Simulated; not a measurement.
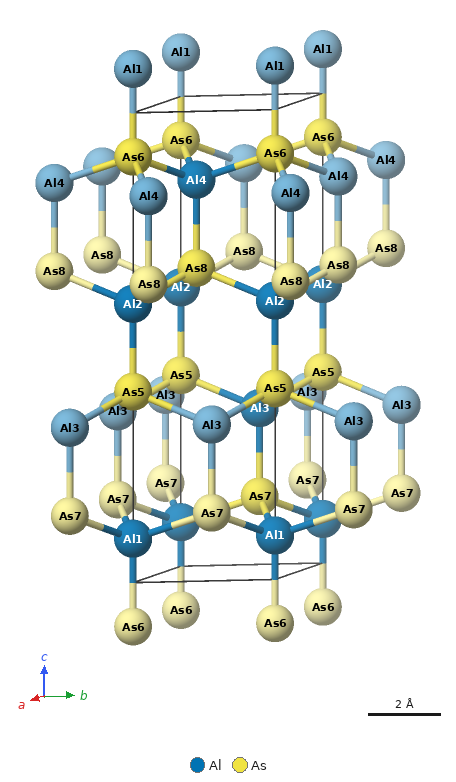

Fig. 1: The structure of the first run (ball-and-stick view of the cell of the calculation, seen slightly off an axis; neighbours outside the cell are drawn fainter; atoms are numbered from 1 in the order of the input). Near neighbours in the crystal (not all of them lie inside the picture): Al has 4 As at 2.48 to 2.49 Å; As has 4 Al at 2.48 to 2.49 Å.

**AlAs: one change and its effect**

System: AlAs (P6₃mc, 8 atoms in the cell).
Method of the first run: DFT, PBE, dispersion d3bjatm, plane waves, PAW, no spin polarisation.

The structure was made by a generator, so it may or may not be a known phase. Text and figures count atoms from 1; the logs count them from 0 in places.

## Input, the first run
```yaml
crystal:
  lattice:
    - [4.0456771323, 2.89e-08, 0.0]
    - [-2.0228385911, 3.5036591576, 0.0]
    - [0.0, 0.0, 13.2561922]
  atoms:
    - { symbol: Al, position: [0.0, 0.0, 0.093654] }
    - { symbol: Al, position: [0.0, 0.0, 0.593654] }
    - { symbol: Al, position: [0.3333333333, 0.6666666667, 0.343728] }
    - { symbol: Al, position: [0.6666666667, 0.3333333333, 0.843728] }
    - { symbol: As, position: [0.0, 0.0, 0.406631] }
    - { symbol: As, position: [0.0, 0.0, 0.906631] }
    - { symbol: As, position: [0.3333333333, 0.6666666667, 0.155987] }
    - { symbol: As, position: [0.6666666667, 0.3333333333, 0.655987] }
basis:
  ecutwfc: 420
kpoints:
  mp_grid: { grid: [12, 12, 2] }
hamiltonian:
  xc: pbe
  dispersion: d3bjatm
scf:
  occupations: { method: fixed }
output:
  forces: true
  eigenvalues: true
  stress: true
relax:
  adjacent_minimum: "off"
  f_tol: 0.001
  max_steps: 60
  cell: { stress_tol: 0.01 }
```

Command:
```bash
dft run input.yaml --threads 4 --pin off --max-ram 8192MiB --backend cpu --events-out ev --progress --plain --runs-dir out
```

Hardware: 4 threads of Arm Neoverse V1, 24 GiB of memory available, shared host.

## Output, shortened to warnings, some set-up lines, iterations and results (the first run)
```
Basis set: ecut = 420 eV, 3657 PW (Γ), exchange–correlation on 60×60×180 points (8 copies of the dense FFT grid, shifted against one another)
Symmetry: 12 space group operations
k-points: 38 of 288
Initial density: superposition of atomic densities (neutral atoms: chi_scale 0, normalization atom), corrected by the library's trained network
[...]
SCF iter   1: F=—  HF=-21580.774190 eV  |F-HF|=—  |Δ(HF+E_count)|=         —  Δρ=1.66e-3  dr2=9.97e-3  ethr=1.77e-3  ⟨swp⟩=4.9  Hψ=5705  notcnv=0  defer=217
SCF iter   2: F=—  HF=-21580.771548 eV  |F-HF|=—  |Δ(HF+E_count)|=   2.64e-3  Δρ=8.75e-4  dr2=2.86e-3  ethr=1.39e-5  ⟨swp⟩=2.3  Hψ=2182  notcnv=0  defer=227
SCF iter   3: F=—  HF=-21580.771240 eV  |F-HF|=—  |Δ(HF+E_count)|=   3.08e-4  Δρ=1.99e-4  dr2=1.12e-4  ethr=3.97e-6  ⟨swp⟩=2.0  Hψ=2234  notcnv=0  defer=227
SCF iter   4: F=—  HF=-21580.771268 eV  |F-HF|=—  |Δ(HF+E_count)|=   2.73e-5  Δρ=9.54e-5  dr2=3.59e-5  ethr=1.56e-7  ⟨swp⟩=2.0  Hψ=2927  notcnv=0  defer=189
SCF iter   5: F=—  HF=-21580.771330 eV  |F-HF|=—  |Δ(HF+E_count)|=   6.21e-5  Δρ=3.78e-5  dr2=3.80e-6  ethr=4.98e-8  ⟨swp⟩=2.0  Hψ=2927  notcnv=0  defer=132
[... 22 lines ...]
SCF iter   5: F=—  HF=-21580.809001 eV  |F-HF|=—  |Δ(HF+E_count)|=  4.37e-11  Δρ=9.43e-8  dr2=3.87e-11  ethr=1.00e-12  ⟨swp⟩=2.0  Hψ=2851  notcnv=0  defer=201
SCF iter   6: F=—  HF=-21580.809001 eV  |F-HF|=—  |Δ(HF+E_count)|=  7.28e-12  Δρ=4.45e-8  dr2=7.38e-12  ethr=1.00e-12  ⟨swp⟩=1.0  Hψ=1556  notcnv=0  defer=201
SCF iter   7: F=-21580.809001 eV  HF=-21580.809001 eV  |F-HF|=1.46e-11  |Δ(HF+E_count)|=  7.28e-12  Δρ=1.99e-8  dr2=1.31e-12  ethr=1.00e-12  ⟨swp⟩=13.0  Hψ=9256  notcnv=0
SCF 4 converged in 7 iterations: F = -21580.809001 eV  dr2 = 1.31e-12
relax step   4: F+E_penalty+E_count = -21580.80900054 eV  Δ(F+E_penalty+E_count) = +8.728e-4 eV  max|allowed force component| = 7.325e-4 eV/Å  Δτ_max = 0.0000 Å  P = -0.006 …
basis re-selected at this cell: Δ(F+E_penalty+E_count) = +8.728e-4 eV, ΔP = -0.007 GPa vs the last step (what re-selecting the basis moved, of the pressure what is left beyond the Pulay correction that the steps carried, after the strain that the cell walked since its last selection, with what the …
SCF converged after 7 iterations
Free energy (F): -21580.809001 eV
Harris-Foulkes:  -21580.809001 eV  (|F-HF|=1.46e-11)
Internal energy: -21580.809001 eV  (E = F + TS)
E sigma→0 (E₀):  -21580.809001 eV
Fermi energy:    6.364028 eV
--- Per-component energies (eV) ---
  E_band       = -1068.780041
  E_kinetic    = 506.673149
  E_local      = -8472.613632  (includes V_loc(G=0)·N_el)
  E_nonlocal   = -2639.841547
  E_hartree    = 4530.093678
  E_xc         = -476.205069
  E_vxc        = -433.515325  (∫ρ·V_xc dr)
  E_paw        = -9212.260701  (= ΣΔE_a)
  E_vpaw       = 910.329958  (= ΣTr[D̂ρ^β])
  E_aug_tail   = 0.000023  (compensation charges beyond the density's cutoff)
  E_ewald      = -5814.252991
  E_disp       = -2.401911  (pairwise vdW)
  E_smearing   = -0.000000  (= −TS)
  E_closure    = -0.000000  (closes the sum)
  Σ components = -21580.809001   (vs F -21580.809001, Δ=0.00e0)
--- Forces (eV/Å), atoms counted from 1 ---
  atom   1  Al    -0.00000000     0.00000000     0.00031903
  atom   2  Al     0.00000000    -0.00000000     0.00031903
  atom   3  Al     0.00000000    -0.00000000    -0.00012604
  atom   4  Al    -0.00000000     0.00000000    -0.00012604
  atom   5  As    -0.00000000     0.00000000    -0.00073034
  atom   6  As     0.00000000    -0.00000000    -0.00073034
  atom   7  As     0.00000000    -0.00000000     0.00054611
  atom   8  As    -0.00000000     0.00000000     0.00054611
  max |Σ_I F_I| component: 1.75e-5 eV/Å
--- Stress (GPa, compression-positive) ---
       -0.006593      -0.000000      -0.000000
        0.000000      -0.006593       0.000000
       -0.000000       0.000000      -0.003999
  P = ⅓ Tr σ = -0.0057 GPa (-0.057 kbar)
--- Relaxed structure (3 steps of the walk, 3 accepted, 1 SCFs on fresh bases) ---
[...]
```

The second run used a changed input.

## The two runs side by side

```tsv
quantity	the first run	the second run
outcome	converged	converged
free energy per atom (eV)	−2697.6011	−2697.3056
gap on the mesh (eV)	1.65	1.66
pressure (GPa)	−0.01	0.00
volume per atom (Å³)	22.78	23.49
largest force (eV/Å)	0.001	0.000
SCF iterations	24	19
irreducible k-points	38	38
wall time (shared host)	30 s	24 s
```

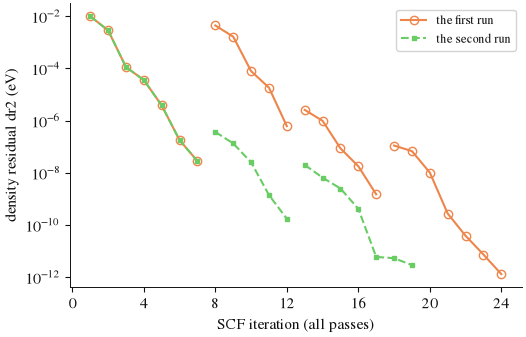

Fig. 2: Convergence of the two runs: density residual dr2 against the SCF iteration. A break in a curve parts two SCF passes. The first run takes 24 iterations in all, and the second run takes 19.

What was changed in the input?

The change (lines with − go, lines with + come):
```diff
-  dispersion: d3bjatm
```

The total energies belong to different models, so their difference says nothing on which is more stable or more accurate. The volume per atom goes from 22.78 to 23.49 Å³. The SCF takes 19 iterations over all geometry steps against 24.

## Output, shortened to warnings, some set-up lines, iterations and results (the second run)
```
Basis set: ecut = 420 eV, 3657 PW (Γ), exchange–correlation on 60×60×180 points (8 copies of the dense FFT grid, shifted against one another)
Symmetry: 12 space group operations
k-points: 38 of 288
Initial density: superposition of atomic densities (neutral atoms: chi_scale 0, normalization atom), corrected by the library's trained network
[...]
SCF iter   1: F=—  HF=-21578.447462 eV  |F-HF|=—  |Δ(HF+E_count)|=         —  Δρ=1.66e-3  dr2=9.97e-3  ethr=1.77e-3  ⟨swp⟩=4.9  Hψ=5705  notcnv=0  defer=217
SCF iter   2: F=—  HF=-21578.444820 eV  |F-HF|=—  |Δ(HF+E_count)|=   2.64e-3  Δρ=8.75e-4  dr2=2.86e-3  ethr=1.39e-5  ⟨swp⟩=2.3  Hψ=2182  notcnv=0  defer=227
SCF iter   3: F=—  HF=-21578.444512 eV  |F-HF|=—  |Δ(HF+E_count)|=   3.08e-4  Δρ=1.99e-4  dr2=1.12e-4  ethr=3.97e-6  ⟨swp⟩=2.0  Hψ=2234  notcnv=0  defer=227
SCF iter   4: F=—  HF=-21578.444540 eV  |F-HF|=—  |Δ(HF+E_count)|=   2.73e-5  Δρ=9.54e-5  dr2=3.59e-5  ethr=1.56e-7  ⟨swp⟩=2.0  Hψ=2927  notcnv=0  defer=189
SCF iter   5: F=—  HF=-21578.444602 eV  |F-HF|=—  |Δ(HF+E_count)|=   6.21e-5  Δρ=3.78e-5  dr2=3.80e-6  ethr=4.98e-8  ⟨swp⟩=2.0  Hψ=2927  notcnv=0  defer=132
[... 15 lines ...]
SCF iter   5: F=—  HF=-21578.444603 eV  |F-HF|=—  |Δ(HF+E_count)|=  6.55e-11  Δρ=3.17e-8  dr2=5.96e-12  ethr=1.00e-12  ⟨swp⟩=2.0  Hψ=1960  notcnv=0  defer=196
SCF iter   6: F=—  HF=-21578.444603 eV  |F-HF|=—  |Δ(HF+E_count)|=  7.28e-12  Δρ=5.03e-8  dr2=5.35e-12  ethr=1.00e-12  ⟨swp⟩=13.1  Hψ=9244  notcnv=0
SCF iter   7: F=-21578.444603 eV  HF=-21578.444603 eV  |F-HF|=0.00e0  |Δ(HF+E_count)|=  7.28e-12  Δρ=3.93e-8  dr2=2.90e-12  ethr=1.00e-12  ⟨swp⟩=3.0  Hψ=5917  notcnv=0
SCF 3 converged in 7 iterations: F = -21578.444603 eV  dr2 = 2.90e-12
relax step   3: F+E_penalty+E_count = -21578.44460310 eV  Δ(F+E_penalty+E_count) = +3.888e-6 eV  max|allowed force component| = 2.068e-4 eV/Å  Δτ_max = 0.0000 Å  P = +0.000 …
basis re-selected at this cell: Δ(F+E_penalty+E_count) = +3.888e-6 eV, ΔP = +0.000 GPa vs the last step (what re-selecting the basis moved, of the pressure what is left beyond the Pulay correction that the steps carried, after the strain that the cell walked since its last selection, with what the …
SCF converged after 7 iterations
Free energy (F): -21578.444603 eV
Harris-Foulkes:  -21578.444603 eV  (|F-HF|=0.00e0)
Internal energy: -21578.444603 eV  (E = F + TS)
E sigma→0 (E₀):  -21578.444603 eV
Fermi energy:    6.032383 eV
--- Per-component energies (eV) ---
  E_band       = -1090.118529
  E_kinetic    = 503.164556
  E_local      = -8566.545312  (includes V_loc(G=0)·N_el)
  E_nonlocal   = -2640.197289
  E_hartree    = 4567.317008
  E_xc         = -474.585387
  E_vxc        = -431.384645  (∫ρ·V_xc dr)
  E_paw        = -9212.165605  (= ΣΔE_a)
  E_vpaw       = 910.210123  (= ΣTr[D̂ρ^β])
  E_aug_tail   = 0.000026  (compensation charges beyond the density's cutoff)
  E_ewald      = -5755.432599
  E_smearing   = -0.000000  (= −TS)
  E_closure    = -0.000000  (closes the sum)
  Σ components = -21578.444603   (vs F -21578.444603, Δ=0.00e0)
--- Forces (eV/Å), atoms counted from 1 ---
  atom   1  Al    -0.00000000    -0.00000000    -0.00020502
  atom   2  Al     0.00000000     0.00000000    -0.00020502
  atom   3  Al     0.00000000     0.00000000    -0.00007819
  atom   4  Al    -0.00000000    -0.00000000    -0.00007819
  atom   5  As     0.00000000    -0.00000000     0.00015367
  atom   6  As    -0.00000000     0.00000000     0.00015367
  atom   7  As    -0.00000000     0.00000000     0.00013670
  atom   8  As     0.00000000    -0.00000000     0.00013670
  max |Σ_I F_I| component: 1.43e-5 eV/Å
--- Stress (GPa, compression-positive) ---
       -0.001959      -0.000000       0.000000
       -0.000000      -0.001959      -0.000000
        0.000000      -0.000000       0.004478
  P = ⅓ Tr σ = 0.0002 GPa (0.002 kbar)
--- Relaxed structure (2 steps of the walk, 2 accepted, 1 SCFs on fresh bases) ---
  F+E_penalty+E_count = -21578.44460310 eV   max|allowed force component| = 2.068e-4 eV/Å   (the final SCF, on the basis selected at the relaxed cell)
  cell:  # Å, volume = 187.9101 Å³
    - [4.04593742068453, 2.8856745828697572e-8, 1.6618990407416207e-21]
    - [-2.0229687353329395, 3.5038845740065176, -8.3094953063497425e-22]
[...]
```
